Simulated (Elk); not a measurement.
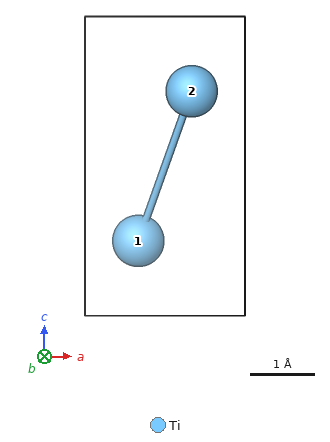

Figure 1. The input geometry (ball-and-stick view of the cell of the calculation, along the b axis; atoms are numbered from 1 in the order of the input). Near neighbours in the crystal (not all of them lie inside the picture): Ti has 12 Ti at 2.90 to 2.92 Å.

## Density-of-states calculation of Ti

Ti (P6₃/mmc, 2 atoms in the cell), computed with DFT, LDA (Perdew-Wang), all-electron APW+lo, Dirac cores, scalar-relativistic bands, no spin polarisation (Elk 11.2.3 (patched build)).

The structure was built on a prototype by a generator; it need not be a known phase.

### Input (elk.in)
```
tasks
  0
  10

xctype
  3

rgkmax
  7.0

gmaxvr
  12.0

lmaxapw
  8

lmaxo
  6

lmaxi
  3

nrmtscf
  1.5

nempty
  10

epspot
  1e-06

epsengy
  1e-05

maxscl
  120

lradstp
  4

swidth
  0.003

sppath
  './'

avec
  5.51084806988 0.00000000000 0.00000000000
  -2.75542403495 4.77253442492 0.00000000000
  0.00000000000 0.00000000000 8.92757387322

atoms
  1
  'Ti.in'
  2
  0.333333333000 0.666666667000 0.250000000000   0.000 0.000 0.000
  0.666666667000 0.333333333000 0.750000000000   0.000 0.000 0.000

ngridk
  10 10 6

wplot
  150 100 1
  -0.45 0.75
```

Run on 1 thread of Arm Neoverse V1, 24 GiB of memory available, shared host.

Launched with:
```bash
OMP_NUM_THREADS=1 elk
```

### Standard output
```
┌─────────────────────────────────┐
│ Elk code version 11.2.3 started │
└─────────────────────────────────┘

┌──────────────────┐
│ Current task : 0 │
└──────────────────┘

Info(findsymcrys): atomic basis shift (lattice) :
   0.000000000      0.5000000000       0.000000000
See GEOMETRY.OUT for new atomic positions

┌───────────────────┐
│ Current task : 10 │
└───────────────────┘

Info(writedos):
 Total density of states written to TDOS.OUT

 Partial density of states written to PDOS_Sss_Aaaaa.OUT
 for all species and atoms

 Spin-quantisation axis :    0.000000000       0.000000000       1.000000000

 Eigenvalues of a random matrix symmetrised with the site
 symmetries in the Yₗₘ basis written to ELMIREP.OUT for all
 species and atoms. Degenerate eigenvalues correspond to
 irreducible representations of each site symmetry group

 Interstitial density of states written to IDOS.OUT

 Fermi energy is at zero in plots

 DOS units are states/Hartree/unit cell

┌──────────────────┐
│ Elk code stopped │
└──────────────────┘
```

### INFO.OUT (set-up, first and last loops)
```
┌─────────────────────────┐
│ Elk code version 11.2.3 │
└─────────────────────────┘

All units are atomic (Hartree, Bohr, etc.)

┌─────────────────────────────────────────────────┐
│ Ground-state run starting from atomic densities │
└─────────────────────────────────────────────────┘

Lattice vectors :
   5.510848070       0.000000000       0.000000000
  -2.755424035       4.772534425       0.000000000
   0.000000000       0.000000000       8.927573873

Reciprocal lattice vectors :
   1.140148527      0.6582650587      -0.000000000
   0.000000000       1.316530117       0.000000000
   0.000000000      -0.000000000      0.7037953868

Unit cell volume      :    234.8015504
Brillouin zone volume :    1.056424938

Muffin-tin inner radius fraction :   0.1000000000E-01

Nuclei treated as point charges

Species : 1 (Ti)
 parameters loaded from : Ti.in
 name : titanium
 nuclear charge    :   -22.00000000
 electronic charge :    22.00000000
 atomic mass :    87256.20317
 muffin-tin radius :    2.600000000
 number of radial points in muffin-tin :    749
 inner part over the whole radius :   0.9767884305E-02
 number on inner part of muffin-tin    :    533
 approximate nuclear radius :   0.6805665174E-04
 number of mesh points to nuclear radius :    257
 atomic positions (lattice), magnetic fields (Cartesian) :
  1 :   0.33333333  0.16666667  0.25000000    0.00000000  0.00000000  0.00000000
  2 :  -0.33333333 -0.16666667 -0.25000000    0.00000000  0.00000000  0.00000000

Total number of atoms per unit cell :    2
Total muffin-tin volume :    147.2443533
 ratio of muffin-tin to unit cell volume :   0.6271012820

Spin treatment :
 spin-unpolarised

Number of Bravais lattice symmetries :   24
Number of crystal symmetries         :   24
Crystal has inversion symmetry
Real symmetric eigensolver will be used

k-point grid :     10    10     6
k-point offset :    0.000000000       0.000000000       0.000000000
k-point set is reduced with full crystal symmetry group
Total number of k-points :       56

Muffin-tin radius times maximum |G+k| :    7.000000000
 using average radius
Maximum |G+k| for APW functions       :    2.692307692
Maximum (1/2)|G+k|²                   :    3.624260355
Maximum |G| for potential and density :    12.00000000
Constant for pseudocharge density :    8
 order of it for each species :   15
 order of it for pair densities of each species (exact exchange by exxq0 0: 15) :   10
Radial integration step length :    4

G-vector grid sizes :     24    24    35
Number of G-vectors :     6791

Maximum angular momentum used for
 APW functions            :    8
 outer part of muffin-tin :    6
 inner part of muffin-tin :    3

Total nuclear charge    :   -44.00000000
Total core charge       :    20.00000000
Total valence charge    :    24.00000000
Total excess charge     :    0.000000000
Total electronic charge :    44.00000000

Effective Wigner radius, rₛ :    1.084059762

Number of empty states         :     20
Total number of valence states :     33
Total number of core states    :     20

Third-order local-orbitals added for an l without core states : T
Total number of local-orbitals :     36

Exchange-correlation functional :      3     0     0
 Perdew-Wang/Ceperley-Alder, Phys. Rev. B 45, 13244 (1992)
 gradient requirement :    0
 local density approximation (LDA)

Smearing type :    3
 Fermi-Dirac
Smearing width :   0.3000000000E-02
Effective electronic temperature (K) :    947.3250744

Mixing type :    3
 Broyden mixing, J. Phys. A: Math. Gen. 17, L317 (1984)

Kohn-Sham potential initialised from atomic data

┌──────────────────────────────┐
│ Self-consistent loop started │
└──────────────────────────────┘

┌─────────────────┐
│ Loop number : 1 │
└─────────────────┘

Energies :
 Fermi                       :     0.19016349001537
 sum of occupied eigenvalues :     -997.19185575966
 electron kinetic            :      1716.1329842695
 core electron kinetic       :      1580.6895897415
 Coulomb                     :     -3339.9459903438
 Coulomb potential           :     -2609.2323601831
 nuclear-nuclear             :     -285.47758425991
 electron-nuclear            :     -3510.0545036811
 Hartree                     :      455.58609759716
 Madelung                    :     -2035.3298102523
 xc potential                :     -104.09247984607
 exchange                    :     -76.793685055503
 correlation                 :     -3.5963535910836
 electron entropic           :    -0.15871221984920E-02
 total energy                :     -1704.2046318431

Charges :
 core                        :    20.00000000
 valence                     :    24.00000000
 interstitial                :    2.533269019
 muffin-tins (core leakage)
  species : 1 (Ti)
   atom 1                    :    20.73336549     ( -0.7732168559E-06)
   atom 2                    :    20.73336549     ( -0.7732168559E-06)
 total in muffin-tins        :    41.46673098
 total calculated charge     :    43.99927546
 total charge                :    44.00000000
 error                       :   0.7245384622E-03

┌─────────────────┐
│ Loop number : 2 │
└─────────────────┘

Energies :
 Fermi                       :     0.19052906503533
 sum of occupied eigenvalues :     -997.20989281317
 electron kinetic            :      1716.2761953260
 core electron kinetic       :      1580.8663844102
 Coulomb                     :     -3340.0072164030
 Coulomb potential           :     -2609.2094589290
 nuclear-nuclear             :     -285.47758425991
 electron-nuclear            :     -3510.2016879527
 Hartree                     :      455.67205580962
 Madelung                    :     -2035.4024869385
 xc potential                :     -104.27662921015
 exchange                    :     -76.799337463123
 correlation                 :     -3.5965506438645
 electron entropic           :    -0.15949763537673E-02
 total energy                :     -1704.1285041604

Charges :
 core                        :    20.00000000
 valence                     :    24.00000000
 interstitial                :    2.529361047
 muffin-tins (core leakage)
  species : 1 (Ti)
   atom 1                    :    20.73531948     ( -0.7732170335E-06)
   atom 2                    :    20.73531948     ( -0.7732170335E-06)
 total in muffin-tins        :    41.47063895
 total calculated charge     :    43.99927431
 total charge                :    44.00000000
 error                       :   0.7256925985E-03

RMS change in Kohn-Sham potential (target) :   0.8185004696E-01 (  0.1000000000E-05)
Absolute change in total energy (target)   :   0.7612768271E-01 (  0.1000000000E-04)

[... loops left out ...]

┌──────────────────┐
│ Loop number : 15 │
└──────────────────┘

Energies :
 Fermi                       :     0.25648304707659
 sum of occupied eigenvalues :     -995.57126497359
 electron kinetic            :      1719.1130244906
 core electron kinetic       :      1580.7695887615
 Coulomb                     :     -3342.4673377213
 Coulomb potential           :     -2607.9771919443
 nuclear-nuclear             :     -285.47758425991
 electron-nuclear            :     -3516.4533962239
 Hartree                     :      459.46364276248
 Madelung                    :     -2038.4787417492
 xc potential                :     -106.70709751995
 exchange                    :     -77.046783282926
 correlation                 :     -3.6054456324678
 electron entropic           :    -0.19916579153684E-02
 total energy                :     -1704.0085338040

Charges :
 core                        :    20.00000000
 valence                     :    24.00000000
 interstitial                :    2.351961864
 muffin-tins (core leakage)
  species : 1 (Ti)
   atom 1                    :    20.82401907     ( -0.7732195844E-06)
   atom 2                    :    20.82401907     ( -0.7732195844E-06)
 total in muffin-tins        :    41.64803814
 total calculated charge     :    43.99922240
 total charge                :    44.00000000
 error                       :   0.7776008649E-03

RMS change in Kohn-Sham potential (target) :   0.1388417123E-07 (  0.1000000000E-05)
Absolute change in total energy (target)   :   0.3969694944E-05 (  0.1000000000E-04)

Convergence targets achieved

┌──────────────────┐
│ Loop number : 16 │
└──────────────────┘

Energies :
 Fermi                       :     0.25648307968536
 sum of occupied eigenvalues :     -995.57126392155
 electron kinetic            :      1719.1130254558
 core electron kinetic       :      1580.7695890185
 Coulomb                     :     -3342.4673379615
 Coulomb potential           :     -2607.9771921521
 nuclear-nuclear             :     -285.47758425991
 electron-nuclear            :     -3516.4533965439
 Hartree                     :      459.46364284235
 Madelung                    :     -2038.4787418854
 xc potential                :     -106.70709722520
 exchange                    :     -77.046783290428
 correlation                 :     -3.6054456324843
 electron entropic           :    -0.19916578327433E-02
 total energy                :     -1704.0085330864

Charges :
 core                        :    20.00000000
 valence                     :    24.00000000
 interstitial                :    2.351961884
 muffin-tins (core leakage)
  species : 1 (Ti)
   atom 1                    :    20.82401906     ( -0.7732194334E-06)
   atom 2                    :    20.82401906     ( -0.7732194334E-06)
 total in muffin-tins        :    41.64803812
 total calculated charge     :    43.99922240
 total charge                :    44.00000000
 error                       :   0.7776008229E-03

┌──────────────────────────────┐
│ Self-consistent loop stopped │
└──────────────────────────────┘

Wrote STATE.OUT
```

### File EVALCORE.OUT
```
Species :    1 (Ti), atom :    1
 n =  1, l =  0, k =  1 :   -177.9470594
 n =  2, l =  0, k =  1 :   -19.19641501
 n =  2, l =  1, k =  1 :   -15.97490385
 n =  2, l =  1, k =  2 :   -15.76336101

Species :    1 (Ti), atom :    2
 n =  1, l =  0, k =  1 :   -177.9470594
 n =  2, l =  0, k =  1 :   -19.19641501
 n =  2, l =  1, k =  1 :   -15.97490385
 n =  2, l =  1, k =  2 :   -15.76336101
```

### File LINENGY.OUT
```
Species : 1 (Ti), atom : 1
 APW functions :
  l = 0, energy derivative = 0 :   0.1500000000
  l = 1, energy derivative = 0 :   0.1500000000
  l = 2, energy derivative = 0 :   0.1500000000
  l = 3, energy derivative = 0 :   0.1500000000
  l = 4, energy derivative = 0 :   0.1500000000
  l = 5, energy derivative = 0 :   0.1500000000
  l = 6, energy derivative = 0 :   0.1500000000
  l = 7, energy derivative = 0 :   0.1500000000
  l = 8, energy derivative = 0 :   0.1500000000
 local-orbital functions :
  l.o. = 1, l = 0, energy derivative = 0 :   0.1500000000
  l.o. = 1, l = 0, energy derivative = 1 :   0.1500000000
  l.o. = 2, l = 1, energy derivative = 0 :   0.1500000000
  l.o. = 2, l = 1, energy derivative = 1 :   0.1500000000
  l.o. = 3, l = 2, energy derivative = 0 :   0.1500000000
  l.o. = 3, l = 2, energy derivative = 1 :   0.1500000000
  l.o. = 4, l = 0, energy derivative = 0 :   0.1500000000
  l.o. = 4, l = 0, energy derivative = 0 :   -1.805083910
  l.o. = 5, l = 1, energy derivative = 0 :   0.1500000000
  l.o. = 5, l = 1, energy derivative = 0 :  -0.9431177938
  l.o. = 6, l = 2, energy derivative = 0 :   0.1500000000
  l.o. = 6, l = 2, energy derivative = 1 :   0.1500000000
  l.o. = 6, l = 2, energy derivative = 2 :   0.1500000000

Species : 1 (Ti), atom : 2
 APW functions :
  l = 0, energy derivative = 0 :   0.1500000000
  l = 1, energy derivative = 0 :   0.1500000000
  l = 2, energy derivative = 0 :   0.1500000000
  l = 3, energy derivative = 0 :   0.1500000000
  l = 4, energy derivative = 0 :   0.1500000000
  l = 5, energy derivative = 0 :   0.1500000000
  l = 6, energy derivative = 0 :   0.1500000000
  l = 7, energy derivative = 0 :   0.1500000000
  l = 8, energy derivative = 0 :   0.1500000000
 local-orbital functions :
  l.o. = 1, l = 0, energy derivative = 0 :   0.1500000000
  l.o. = 1, l = 0, energy derivative = 1 :   0.1500000000
  l.o. = 2, l = 1, energy derivative = 0 :   0.1500000000
  l.o. = 2, l = 1, energy derivative = 1 :   0.1500000000
  l.o. = 3, l = 2, energy derivative = 0 :   0.1500000000
  l.o. = 3, l = 2, energy derivative = 1 :   0.1500000000
  l.o. = 4, l = 0, energy derivative = 0 :   0.1500000000
  l.o. = 4, l = 0, energy derivative = 0 :   -1.805083910
  l.o. = 5, l = 1, energy derivative = 0 :   0.1500000000
  l.o. = 5, l = 1, energy derivative = 0 :  -0.9431177938
  l.o. = 6, l = 2, energy derivative = 0 :   0.1500000000
  l.o. = 6, l = 2, energy derivative = 1 :   0.1500000000
  l.o. = 6, l = 2, energy derivative = 2 :   0.1500000000
```

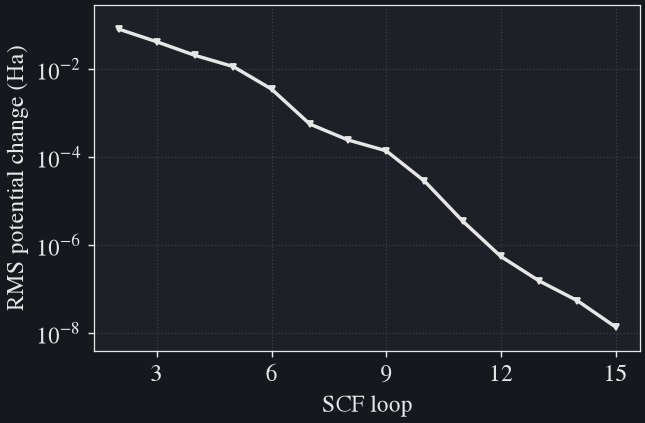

Figure 2. Convergence of the self-consistent field: RMS potential change against the SCF loop. The residual falls at every step.

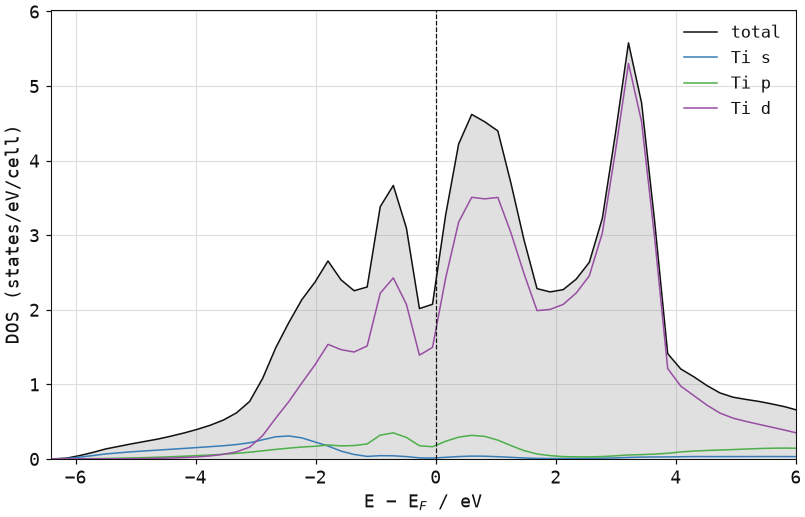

Figure 3. Density of states (resolved by atom and angular momentum inside the muffin-tin spheres), with energies from the Fermi level.

### Summary

```json
{"quantity": "outcome", "value": "converged"}
{"quantity": "space group (tolerance 0.01 Å)", "value": "P6₃/mmc (194)"}
{"quantity": "total energy", "value": "−1704.008533 hartree"}
{"quantity": "Fermi energy", "value": "0.256483 hartree"}
{"quantity": "wall time", "value": "13 s"}
{"quantity": "peak memory", "value": "0.05 GiB"}
```
